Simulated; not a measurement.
## ZrS: 7 runs along one coordinate

System: ZrS (Fm-3m, 2 atoms in the cell).
Method: DFT PBEsol + D3(BJ), scalar-relativistic, plane waves, PAW, no spin polarisation.

The 7 runs differ only in the geometry, by an even scaling of the cell at fixed fractional positions.

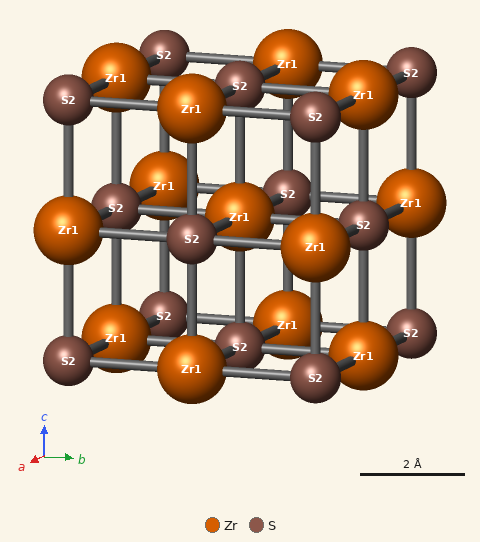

Figure 1. The structure of run 4 (ball-and-stick view of the cell 4 times as large as that of the calculation, set on its symmetry axes, seen slightly off an axis; atoms are numbered from 1 in the order of the input). An atom can appear more than once, as a periodic image.

### Input of run 4
```yaml
crystal:
  lattice:
    - [0.0, 2.5593197044, 2.5593197044]
    - [2.5593197044, 0.0, 2.5593197044]
    - [2.5593197044, 2.5593197044, 0.0]
  atoms:
    - { symbol: Zr, position: [0.5, 0.5, 0.5] }
    - { symbol: S, position: [0.0, 0.0, 0.0] }
basis:
  ecutwfc: 420
  ecutrho_ratio: 4
kpoints:
  mp_grid: { grid: [8, 8, 8] }
hamiltonian:
  xc: pbesol
  dispersion: d3bj
scf:
  occupations: { method: gaussian, width: 0.05 }
output:
  forces: true
  stress: true
  eigenvalues: true
```

Command:
```bash
dft run input.yaml --threads 4 --pin off --max-ram 8192MiB --backend cpu --events-out ev --progress --plain --runs-dir out
```

Run 5 differs from it as follows:
```diff
-    - [0.0, 2.5593197044, 2.5593197044]
-    - [2.5593197044, 0.0, 2.5593197044]
-    - [2.5593197044, 2.5593197044, 0.0]
+    - [0.0, 2.5712672984, 2.5712672984]
+    - [2.5712672984, 0.0, 2.5712672984]
+    - [2.5712672984, 2.5712672984, 0.0]
```

### Results, with one run withheld

```tsv
run	volume per atom (Å³)	free energy per atom, from the lowest run given (meV)	pressure (GPa)
1	16.000	14.44	7.20
2	16.333	3.49	3.41
3	16.666	0.00	0.00
4	16.764	0.28	−0.92
5	17.000	?	?
6	17.333	12.46	−5.79
7	18.088	52.47	−10.98
```

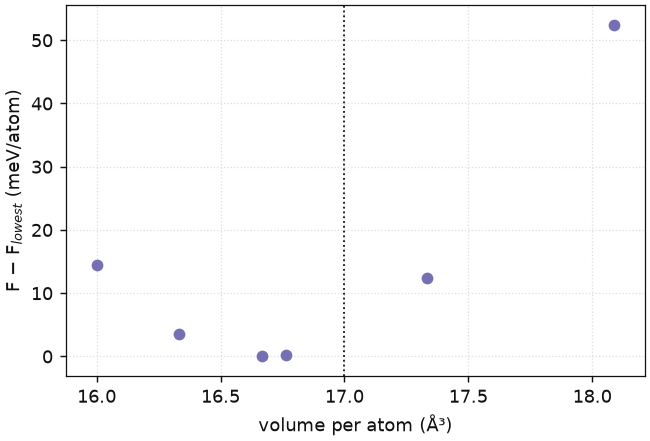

Figure 2. Free energy per atom of the runs given; the dotted line marks run 5.

Fit the runs given and predict run 5.

A cubic polynomial in V^(−2/3) (the Birch–Murnaghan form), fitted to the 6 runs given, misses them by under 0.01 meV per atom. With x = V^(−2/3) − 0.15220 Å⁻², it reads F = 0.90189 − 1697.8 x + 7.9844e+05 x² + 1.1888e+06 x³ (meV per atom). At run 5 it gives 3.23 meV per atom, and the run itself gives 3.22. The slope of the fit gives a pressure −dF/dV of −3.05 GPa there, and the run prints −3.05 GPa. The fit has its minimum at 16.667 Å³ per atom, where V d²F/dV² gives 161 GPa: the bulk modulus at this level, since symmetry fixes the shape and the positions.

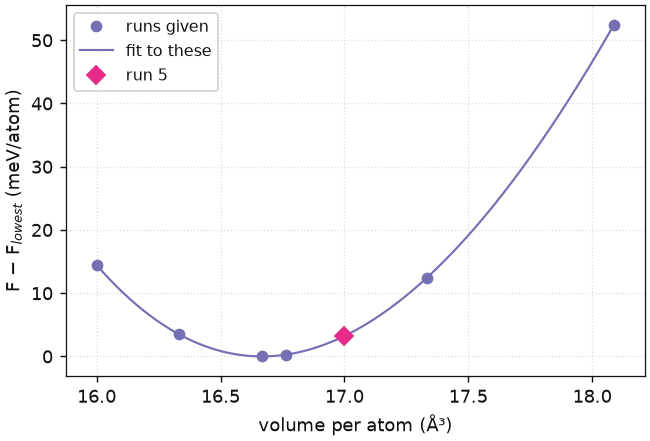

Figure 3. The fit and the withheld run.

### Output, shortened to warnings, some set-up lines, iterations and results (run 5)
```
Basis set: ecut = 420 eV, 645 PW (Γ), exchange–correlation on 50×50×50 points (8 copies of the dense FFT grid, shifted against one another)
Symmetry: 48 space group operations
k-points: 29 of 512
Initial density: superposition of atomic densities (neutral atoms: chi_scale 0, normalization atom), corrected by the library's trained network
[...]
SCF iter   1: F=—  HF=-5017.623554 eV  |F-HF|=—  |Δ(HF+E_count)|=         —  Δρ=4.10e-3  dr2=6.95e-3  ethr=1.77e-3  ⟨swp⟩=5.2  Hψ=4731  notcnv=0
SCF iter   2: F=—  HF=-5017.620038 eV  |F-HF|=—  |Δ(HF+E_count)|=   3.52e-3  Δρ=2.55e-3  dr2=2.43e-3  ethr=3.86e-5  ⟨swp⟩=1.5  Hψ=744  notcnv=0  defer=26
SCF iter   3: F=—  HF=-5017.619409 eV  |F-HF|=—  |Δ(HF+E_count)|=   6.29e-4  Δρ=3.98e-4  dr2=2.61e-5  ethr=1.35e-5  ⟨swp⟩=2.2  Hψ=612  notcnv=0  defer=26
SCF iter   4: F=—  HF=-5017.619396 eV  |F-HF|=—  |Δ(HF+E_count)|=   1.30e-5  Δρ=1.64e-4  dr2=5.15e-6  ethr=1.45e-7  ⟨swp⟩=1.9  Hψ=609  notcnv=0  defer=26
SCF iter   5: F=—  HF=-5017.619396 eV  |F-HF|=—  |Δ(HF+E_count)|=   1.29e-7  Δρ=2.44e-5  dr2=1.99e-7  ethr=2.86e-8  ⟨swp⟩=2.6  Hψ=688  notcnv=0  defer=26
SCF iter   6: F=-5017.619396 eV  HF=-5017.619396 eV  |F-HF|=7.65e-9  |Δ(HF+E_count)|=   1.28e-8  Δρ=5.92e-6  dr2=1.55e-8  ethr=5.56e-10  ⟨swp⟩=7.6  Hψ=2100  notcnv=0
SCF 1 converged in 6 iterations: F = -5017.619396 eV  dr2 = 1.55e-8
SCF converged after 6 iterations
Free energy (F): -5017.619396 eV
Harris-Foulkes:  -5017.619396 eV  (|F-HF|=7.65e-9)
Internal energy: -5017.617610 eV  (E = F + TS)
E sigma→0 (E₀):  -5017.618503 eV
Entropy (-TS):   -0.001786 eV (-0.893 meV/atom)
Fermi energy:    15.576773 eV
--- Per-component energies (eV) ---
  E_band       = -55.851033
  E_kinetic    = 447.432954
  E_local      = -664.555710  (includes V_loc(G=0)·N_el)
  E_nonlocal   = 109.556310
  E_hartree    = 210.357247
  E_xc         = -259.995103
  E_vxc        = -282.340090  (∫ρ·V_xc dr)
  E_paw        = -3484.493660  (= ΣΔE_a)
  E_vpaw       = -86.661608  (= ΣTr[D̂ρ^β])
  E_aug_tail   = 0.000026  (compensation charges beyond the density's cutoff)
  E_ewald      = -1375.127783
  E_disp       = -1.019560  (pairwise vdW)
  E_core_change = 0.227670  (= ΣΔE_core)
  E_smearing   = -0.001786  (= −TS)
  E_closure    = -0.000000  (closes the sum)
  Σ components = -5017.619396   (vs F -5017.619396, Δ=0.00e0)
--- Forces (eV/Å), atoms counted from 1 ---
  atom   1  Zr     0.00000000    -0.00000000     0.00000000
  atom   2  S     -0.00000000    -0.00000000    -0.00000000
  max |Σ_I F_I| component: 3.95e-29 eV/Å
--- Stress (GPa, compression-positive) ---
       -3.048055      -0.000000       0.000000
       -0.000000      -3.048055       0.000000
        0.000000       0.000000      -3.048055
  P = ⅓ Tr σ = -3.0481 GPa (-30.481 kbar)
```

Cost: 7 timed runs behind this (inputs of 2 atoms) needed 0.44 to 0.49 s of wall time each (median 0.46 s), on 4 threads of Arm Neoverse V2. The hosts were shared, and the program was a development build.
